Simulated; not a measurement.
## Single-point calculation, with input and output: LaTiO₃ (part 2 of 2)

The same run, continued: LaTiO₃ (Pm-3m, 5 atoms in the cell); DFT, PBE, plane waves, PAW, Ueff = 3 eV on Ti d, spin-polarised; cutoff 420 eV, 6×6×6 k-mesh, Gaussian smearing of 0.05 eV, collinear spins. The structure was built on a prototype by a generator; it need not be a known phase.

Geometry of the input (Å; fractional positions):
```
3.9944  0.0000  0.0000
0.0000  3.9944  0.0000
0.0000  0.0000  3.9944
La 0.0000  0.0000  0.0000
Ti 0.5000  0.5000  0.5000
O  0.0000  0.5000  0.5000
O  0.5000  0.5000  0.0000
O  0.5000  0.0000  0.5000
```

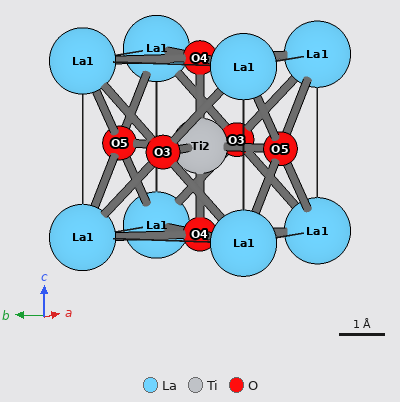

*The structure as given in the input (ball-and-stick view of the cell of the calculation, seen at an oblique angle; atoms are numbered from 1 in the order of the input).*

### The program's output, continued
```
SCF iter   1: F=—  HF=-10457.917148 eV  |F-HF|=—  |Δ(HF+E_count)|=         —  Δρ=6.10e-2 (↑6.10e-2 ↓2.88e-2)  dr2=6.11e0  dr2_m=3.15e-1  M=0.588 μB ∫|m|=0.838 μB  β_m=0.30  ethr=3.10e-3  ⟨swp⟩=4.3  Hψ=4134  notcnv=0
preconditioner: auto → Kerker (q_TF=auto, 2.535 Å⁻¹)  [metal: Δε(μ)=0.017 eV  Ē_g=10.328 eV  σ=0.050 eV  W_gap=0.18  n_scr=18 (ndim 8)  ℏωp=25.9 eV  f_vac=0.000  D(μ)=17.78/eV (n_scr^D=388)]
spin=Collinear: Kerker preconditioning applied to the charge; magnetization (m = ρ↑ − ρ↓) channel mixes plain (no charge-response kernel on spin).
SCF iter   2: F=—  HF=-10457.585771 eV  |F-HF|=—  |Δ(HF+E_count)|=   3.31e-1  Δρ=1.71e-2 (↑1.71e-2 ↓1.64e-2)  dr2=4.40e-1  dr2_m=1.37e-2  M=0.806 μB ∫|m|=0.961 μB  β_m=0.30  ethr=3.10e-3  ⟨swp⟩=3.2  Hψ=2267  notcnv=0  defer=1
SCF iter   3: F=—  HF=-10457.644159 eV  |F-HF|=—  |Δ(HF+E_count)|=   5.84e-2  Δρ=1.22e-2 (↑1.15e-2 ↓1.22e-2)  dr2=2.02e-1  dr2_m=7.20e-3  M=0.804 μB ∫|m|=0.962 μB  β_m=0.30  ethr=1.07e-3  ⟨swp⟩=2.9  Hψ=1470  notcnv=0  defer=3
SCF iter   4: F=—  HF=-10457.734383 eV  |F-HF|=—  |Δ(HF+E_count)|=   9.02e-2  Δρ=9.61e-3 (↑9.61e-3 ↓4.91e-3)  dr2=1.20e-1  dr2_m=1.30e-2  M=0.713 μB ∫|m|=0.882 μB  β_m=0.30  ethr=4.94e-4  ⟨swp⟩=3.4  Hψ=1956  notcnv=0  defer=10
SCF iter   5: F=—  HF=-10457.740712 eV  |F-HF|=—  |Δ(HF+E_count)|=   6.33e-3  Δρ=5.50e-3 (↑5.50e-3 ↓3.71e-3)  dr2=6.57e-2  dr2_m=3.26e-3  M=0.814 μB ∫|m|=0.967 μB  β_m=1.00  ethr=2.92e-4  ⟨swp⟩=3.4  Hψ=2389  notcnv=0  defer=20
SCF iter   6: F=—  HF=-10457.743126 eV  |F-HF|=—  |Δ(HF+E_count)|=   2.41e-3  Δρ=2.14e-3 (↑1.60e-3 ↓2.14e-3)  dr2=1.29e-2  dr2_m=3.10e-4  M=0.840 μB ∫|m|=1.005 μB  β_m=0.30  ethr=1.60e-4  ⟨swp⟩=2.8  Hψ=1568  notcnv=0  defer=30
SCF iter   7: F=—  HF=-10457.748572 eV  |F-HF|=—  |Δ(HF+E_count)|=   5.45e-3  Δρ=2.70e-3 (↑2.70e-3 ↓4.86e-4)  dr2=5.13e-3  dr2_m=1.28e-3  M=0.835 μB ∫|m|=1.004 μB  β_m=0.30  ethr=3.15e-5  ⟨swp⟩=2.8  Hψ=1725  notcnv=0  defer=31
SCF iter   8: F=—  HF=-10457.749303 eV  |F-HF|=—  |Δ(HF+E_count)|=   7.31e-4  Δρ=9.07e-4 (↑9.07e-4 ↓6.23e-4)  dr2=1.05e-4  dr2_m=3.15e-4  M=0.853 μB ∫|m|=1.021 μB  β_m=1.00  ethr=1.25e-5  ⟨swp⟩=2.3  Hψ=1436  notcnv=0  defer=32
SCF iter   9: F=—  HF=-10457.750681 eV  |F-HF|=—  |Δ(HF+E_count)|=   1.38e-3  Δρ=8.20e-4 (↑8.20e-4 ↓4.29e-4)  dr2=6.18e-4  dr2_m=1.66e-4  M=0.877 μB ∫|m|=1.049 μB  β_m=1.00  ethr=2.56e-7  ⟨swp⟩=2.5  Hψ=1953  notcnv=0  defer=32
SCF iter  10: F=—  HF=-10457.751475 eV  |F-HF|=—  |Δ(HF+E_count)|=   7.94e-4  Δρ=7.26e-4 (↑7.26e-4 ↓4.26e-4)  dr2=5.48e-4  dr2_m=1.36e-4  M=0.898 μB ∫|m|=1.074 μB  β_m=1.00  ethr=2.56e-7  ⟨swp⟩=2.1  Hψ=1822  notcnv=0  defer=32
SCF iter  11: F=—  HF=-10457.752069 eV  |F-HF|=—  |Δ(HF+E_count)|=   5.94e-4  Δρ=6.32e-4 (↑6.32e-4 ↓4.08e-4)  dr2=2.80e-4  dr2_m=1.30e-4  M=0.920 μB ∫|m|=1.098 μB  β_m=1.00  ethr=2.56e-7  ⟨swp⟩=2.4  Hψ=1866  notcnv=0  defer=32
SCF iter  12: F=—  HF=-10457.752631 eV  |F-HF|=—  |Δ(HF+E_count)|=   5.62e-4  Δρ=6.14e-4 (↑6.14e-4 ↓3.92e-4)  dr2=1.86e-4  dr2_m=1.31e-4  M=0.940 μB ∫|m|=1.121 μB  β_m=1.00  ethr=2.56e-7  ⟨swp⟩=2.3  Hψ=1575  notcnv=0  defer=32
SCF iter  13: F=—  HF=-10457.753188 eV  |F-HF|=—  |Δ(HF+E_count)|=   5.56e-4  Δρ=5.98e-4 (↑5.98e-4 ↓3.45e-4)  dr2=2.21e-4  dr2_m=1.13e-4  M=0.958 μB ∫|m|=1.142 μB  β_m=1.00  ethr=2.56e-7  ⟨swp⟩=2.0  Hψ=1398  notcnv=0  defer=32
SCF iter  14: F=—  HF=-10457.754052 eV  |F-HF|=—  |Δ(HF+E_count)|=   8.65e-4  Δρ=1.22e-3 (↑1.22e-3 ↓5.92e-4)  dr2=2.91e-3  dr2_m=1.12e-4  M=0.969 μB ∫|m|=1.158 μB  β_m=0.30  ethr=2.56e-7  ⟨swp⟩=2.9  Hψ=2109  notcnv=0  defer=32
SCF iter  15: F=—  HF=-10457.754021 eV  |F-HF|=—  |Δ(HF+E_count)|=   3.12e-5  Δρ=5.97e-4 (↑5.97e-4 ↓3.21e-4)  dr2=1.41e-4  dr2_m=1.17e-4  M=0.973 μB ∫|m|=1.163 μB  β_m=1.00  ethr=2.56e-7  ⟨swp⟩=2.5  Hψ=2047  notcnv=0  defer=32
SCF iter  16: F=—  HF=-10457.754416 eV  |F-HF|=—  |Δ(HF+E_count)|=   3.94e-4  Δρ=7.67e-4 (↑7.67e-4 ↓1.90e-4)  dr2=9.23e-4  dr2_m=6.54e-5  M=0.978 μB ∫|m|=1.171 μB  β_m=1.00  ethr=2.56e-7  ⟨swp⟩=2.4  Hψ=1550  notcnv=0  defer=32
SCF iter  17: F=—  HF=-10457.754761 eV  |F-HF|=—  |Δ(HF+E_count)|=   3.45e-4  Δρ=8.82e-4 (↑8.82e-4 ↓3.98e-4)  dr2=1.92e-3  dr2_m=3.89e-5  M=0.980 μB ∫|m|=1.175 μB  β_m=0.30  ethr=2.56e-7  ⟨swp⟩=2.1  Hψ=1255  notcnv=0  defer=32
Mixer restart at iter 17: flushing history
spin-set hold released at iteration 17 (site moments' squared step at or under half its running peak, from the soft ceiling on): the magnetisation degrees of freedom join the quasi-Newton model from the next iteration; the mixer history was flushed
SCF iter  18: F=—  HF=-10457.754713 eV  |F-HF|=—  |Δ(HF+E_count)|=   4.76e-5  Δρ=2.58e-4 (↑2.58e-4 ↓2.57e-4)  dr2=3.21e-4  dr2_m=6.43e-6  M=0.981 μB ∫|m|=1.177 μB  β_m=0.41  ethr=2.56e-7  ⟨swp⟩=2.2  Hψ=1924  notcnv=0  defer=32
SCF iter  19: F=—  HF=-10457.754792 eV  |F-HF|=—  |Δ(HF+E_count)|=   7.87e-5  Δρ=1.42e-4 (↑1.42e-4 ↓1.25e-4)  dr2=3.23e-5  dr2_m=5.77e-6  M=0.981 μB ∫|m|=1.180 μB  β_m=0.62  ethr=2.56e-7  ⟨swp⟩=2.0  Hψ=1449  notcnv=0  defer=31
SCF iter  20: F=—  HF=-10457.754818 eV  |F-HF|=—  |Δ(HF+E_count)|=   2.59e-5  Δρ=6.07e-5 (↑2.75e-5 ↓6.07e-5)  dr2=3.81e-6  dr2_m=4.90e-7  M=0.981 μB ∫|m|=1.183 μB  β_m=0.63  ethr=7.88e-8  ⟨swp⟩=2.1  Hψ=1525  notcnv=0  defer=31
SCF iter  21: F=—  HF=-10457.754818 eV  |F-HF|=—  |Δ(HF+E_count)|=   2.96e-7  Δρ=2.65e-5 (↑2.65e-5 ↓1.88e-5)  dr2=4.69e-7  dr2_m=1.72e-7  M=0.981 μB ∫|m|=1.183 μB  β_m=0.82  ethr=9.30e-9  ⟨swp⟩=2.0  Hψ=1430  notcnv=0  defer=31
iter 22 did not close the SCF: its close was put off for a magnetic moment that had not settled (scf_convergence_deferred on its scf_iter line)
SCF iter  22: F=-10457.754818 eV  HF=-10457.754818 eV  |F-HF|=4.56e-9  |Δ(HF+E_count)|=   1.36e-7  Δρ=4.54e-6 (↑4.54e-6 ↓4.02e-6)  dr2=1.42e-8  dr2_m=6.32e-9  M=0.981 μB ∫|m|=1.183 μB  β_m=0.91  ethr=2.44e-10  ⟨swp⟩=9.2  Hψ=7667  notcnv=0
iter 23 did not close the SCF: its close was put off for a magnetic moment that had not settled (scf_convergence_deferred on its scf_iter line)
SCF iter  23: F=-10457.754818 eV  HF=-10457.754818 eV  |F-HF|=7.43e-9  |Δ(HF+E_count)|=   1.33e-8  Δρ=3.32e-6 (↑3.32e-6 ↓7.47e-7)  dr2=1.01e-8  dr2_m=1.62e-9  M=0.981 μB ∫|m|=1.183 μB  β_m=0.95  ethr=3.46e-11  ⟨swp⟩=5.8  Hψ=6093  notcnv=0
SCF iter  24: F=-10457.754818 eV  HF=-10457.754818 eV  |F-HF|=3.64e-12  |Δ(HF+E_count)|=  2.76e-10  Δρ=3.00e-7 (↑3.00e-7 ↓1.53e-7)  dr2=1.15e-10  dr2_m=1.27e-11  M=0.981 μB ∫|m|=1.183 μB  ethr=2.47e-11  ⟨swp⟩=5.3  Hψ=5720  notcnv=0
SCF 1 converged in 24 iterations: F = -10457.754818 eV  dr2 = 1.15e-10
  greatest PAW one-centre occupation: 0.999 electrons in one spin orbital (limit 2), on the Ti atom at site 1 (counted from 0), in its partial waves of l = 0
the search or the solves at the SCF's close seem to have found levels that the self-consistency loop had missed (the run counts 1). By its estimate they hold under 1e-12 electrons; where the run keeps them, the occupations were computed again with them
SCF converged after 24 iterations
Magnetization: 0.9810 μB (20.9905 up, 20.0095 down)
Absolute magnetization: 1.1830 μB (∫|ρ↑−ρ↓|, with the PAW one-centre terms)
Spin contamination: 0.0131 ħ² per cell (⟨S²⟩ above its minimum at these occupations)
Per-site moments (μB) at R_I (Å): [(0.14617405479757312, 1.1650840795997917), (0.5461066550541079, 0.8238388533375001), (-0.031004699053729275, 0.8238388533375001), (-0.03100469905372937, 0.8238388533375001), (-0.031004699053729254, 0.8238388533375001)]
Free energy (F): -10457.754818 eV
Harris-Foulkes:  -10457.754818 eV  (|F-HF|=3.64e-12)
Internal energy: -10457.751093 eV  (E = F + TS)
E sigma→0 (E₀):  -10457.752955 eV
Entropy (-TS):   -0.003725 eV (-0.745 meV/atom)
Fermi energy:    14.691952 eV
--- Per-component energies (eV) ---
  E_band       = -125.704629
  E_kinetic    = 988.848220
  E_local      = -2115.269565  (includes V_loc(G=0)·N_el)
  E_nonlocal   = 247.358235
  E_hartree    = 823.650822
  E_xc         = -459.727877
  E_vxc        = -554.178165  (∫ρ·V_xc dr)
  E_hubbard    = 2.562032  (on-site DFT+U / exact-exchange correction)
  E_vhub       = 1.538120  (the Hubbard potential's part of the band-sum identity)
  E_paw        = -6938.678678  (= ΣΔE_a)
  E_vpaw       = -341.310977  (= ΣTr[D̂ρ^β])
  E_aug_tail   = 0.007484  (compensation charges beyond the density's cutoff)
  E_ewald      = -3006.501766
  E_smearing   = -0.003725  (= −TS)
  E_closure    = -0.000000  (closes the sum)
  Σ components = -10457.754818   (vs F -10457.754818, Δ=0.00e0)
--- Forces (eV/Å), atoms counted from 1 ---
  atom   1  La    -0.00000000     0.00000000    -0.00000000
  atom   2  Ti     0.00000000    -0.00000000     0.00000000
  atom   3  O      0.00000000    -0.00000000     0.00000000
  atom   4  O      0.00000000    -0.00000000    -0.00000000
  atom   5  O      0.00000000    -0.00000000     0.00000000
  max |Σ_I F_I| component: 6.01e-29 eV/Å
--- Stress (GPa, compression-positive) ---
       -2.616510      -0.000000       0.000000
        0.000000      -2.616510       0.000000
        0.000000       0.000000      -2.616510
  P = ⅓ Tr σ = -2.6165 GPa (-26.165 kbar)
--- Band table (eV; the first three rows and the last of 40) ---
  k-point 0 ↑: bands = ["-44.6078", "-20.9000", "-20.9000", "-20.9000", "-19.6054", "-5.9452", "-4.9796", "-4.9796", "-3.1853", "-3.1853", "-3.1853", "8.5198", "8.5198", "8.5198", "9.7770", "9.7770", "9.7770", "10.9015", "10.9015", "10.9015", "13.4083", "13.4083", "13.4083", "14.3371", "14.3371", "15.3421"]
  k-point 1 ↑: bands = ["-44.6075", "-20.9178", "-20.8993", "-20.8993", "-19.5906", "-6.0167", "-5.0178", "-4.9690", "-3.1667", "-3.1667", "-2.9612", "8.2517", "8.4568", "8.4568", "9.4838", "9.5111", "9.5111", "10.2294", "10.7541", "10.7541", "13.4524", "13.9137", "13.9137", "14.6564", "14.7629", "15.3864"]
  k-point 2 ↑: bands = ["-44.6067", "-20.9530", "-20.8980", "-20.8980", "-19.5615", "-6.2346", "-4.9475", "-4.9155", "-3.1291", "-3.1291", "-2.6074", "7.7406", "8.2806", "8.2806", "9.0073", "9.1427", "9.1427", "9.1997", "10.5327", "10.5327", "13.5427", "14.7571", "14.7571", "15.0479", "15.2784", "15.5052"]
  k-point 19 ↓: bands = ["-43.8834", "-20.2398", "-20.2398", "-20.2398", "-19.4010", "-4.8593", "-4.8593", "-4.8593", "-3.4660", "-3.4660", "-3.4660", "6.8124", "7.9355", "7.9355", "8.2922", "8.2922", "8.2922", "10.9012", "10.9012", "10.9012", "15.3320", "15.3320", "15.3320", "15.5876", "15.7244", "15.7244"]
Occupation matrices written to [file]
```

### File rho_z.tsv
```
# z_ang	rho[e/angstrom^3]	rho_spin[e/angstrom^3]
# format = dft-planar-average/11
# lattice	3.994370198	0.000000000	0.000000000
# lattice	0.000000000	3.994370198	0.000000000
# lattice	0.000000000	0.000000000	3.994370198
# sites	5
# site	57	0.000000000	0.000000000	0.000000000
# site	22	1.997185099	1.997185099	1.997185099
# site	8	0.000000000	1.997185099	1.997185099
# site	8	1.997185099	1.997185099	0.000000000
# site	8	1.997185099	0.000000000	1.997185099
0.000000	8.051327e-1	5.969902e-3
0.147940	7.695840e-1	6.246551e-3
0.295879	6.724012e-1	6.603512e-3
0.443819	5.436695e-1	6.551210e-3
0.591759	4.198120e-1	6.361743e-3
0.739698	3.190923e-1	6.726837e-3
0.887638	2.495970e-1	7.854359e-3
1.035577	2.230650e-1	9.788046e-3
1.183517	2.556873e-1	1.258334e-2
1.331457	3.781324e-1	1.757839e-2
1.479396	6.249025e-1	2.583902e-2
1.627336	9.766324e-1	3.299111e-2
1.775276	1.321572e0	3.411382e-2
1.923215	1.528343e0	3.159185e-2
2.071155	1.528343e0	3.159185e-2
2.219095	1.321572e0	3.411382e-2
2.367034	9.766324e-1	3.299111e-2
2.514974	6.249025e-1	2.583902e-2
2.662913	3.781324e-1	1.757839e-2
2.810853	2.556873e-1	1.258334e-2
2.958793	2.230650e-1	9.788046e-3
3.106732	2.495970e-1	7.854359e-3
3.254672	3.190923e-1	6.726837e-3
3.402612	4.198120e-1	6.361743e-3
3.550551	5.436695e-1	6.551210e-3
3.698491	6.724012e-1	6.603512e-3
3.846431	7.695840e-1	6.246551e-3
```

### File v_z.tsv
```
# z_ang	v_es[eV]	v_tot_up[eV]	v_tot_dn[eV]
# format = dft-planar-average/11
# xc	pbe
# density_cutoff_ev	1680
# datasets	La=:simpson_from_first_knot:soft	Ti=:simpson_from_first_knot:soft	O=:simpson_from_first_knot:soft
# lattice	3.994370198	0.000000000	0.000000000
# lattice	0.000000000	3.994370198	0.000000000
# lattice	0.000000000	0.000000000	3.994370198
# sites	5
# site	57	0.000000000	0.000000000	0.000000000
# site	22	1.997185099	1.997185099	1.997185099
# site	8	0.000000000	1.997185099	1.997185099
# site	8	1.997185099	1.997185099	0.000000000
# site	8	1.997185099	0.000000000	1.997185099
0.000000	7.306337e-1	-1.173665e1	-1.165950e1
0.147940	1.016208e0	-1.132598e1	-1.123882e1
0.295879	2.009687e0	-9.978269e0	-9.897885e0
0.443819	3.727147e0	-7.682177e0	-7.593542e0
0.591759	6.135650e0	-4.534136e0	-4.454301e0
0.739698	8.457824e0	-1.488632e0	-1.376318e0
0.887638	1.011021e1	6.460083e-1	7.866229e-1
1.035577	1.095294e1	1.555163e0	1.883813e0
1.183517	1.086753e1	1.217171e0	1.663893e0
1.331457	9.664044e0	-8.614349e-1	-4.792082e-1
1.479396	7.104364e0	-4.601060e0	-4.246568e0
1.627336	4.420582e0	-8.346155e0	-8.069676e0
1.775276	2.264425e0	-1.125551e1	-1.107525e1
1.923215	1.018351e0	-1.287311e1	-1.276983e1
2.071155	1.018351e0	-1.287311e1	-1.276983e1
2.219095	2.264425e0	-1.125551e1	-1.107525e1
2.367034	4.420582e0	-8.346155e0	-8.069676e0
2.514974	7.104364e0	-4.601060e0	-4.246568e0
2.662913	9.664044e0	-8.614349e-1	-4.792082e-1
2.810853	1.086753e1	1.217171e0	1.663893e0
2.958793	1.095294e1	1.555163e0	1.883813e0
3.106732	1.011021e1	6.460083e-1	7.866229e-1
3.254672	8.457824e0	-1.488632e0	-1.376318e0
3.402612	6.135650e0	-4.534136e0	-4.454301e0
3.550551	3.727147e0	-7.682177e0	-7.593542e0
3.698491	2.009687e0	-9.978269e0	-9.897885e0
3.846431	1.016208e0	-1.132598e1	-1.123882e1
```

### Results in brief

- outcome: converged
- space group (tolerance 0.01 Å): Pm-3m (221)
- electrons treated: 41
- free energy: −10457.7548 eV
- Fermi energy: 14.692 eV
- net moment of the cell: 0.98 μB
- integrated absolute moment: 1.18 μB
- pressure: −2.62 GPa
- largest force (length of the vector): under 0.001 eV/Å
- hardware: 4 threads of Arm Neoverse V1, 24 GiB of memory available, shared host
- wall time: 5.4 s (CPU time 19 s)
- peak memory: 0.47 GiB

### Remarks

Settings chosen away from the usual ones: scf.algorithm = "density_mixing".
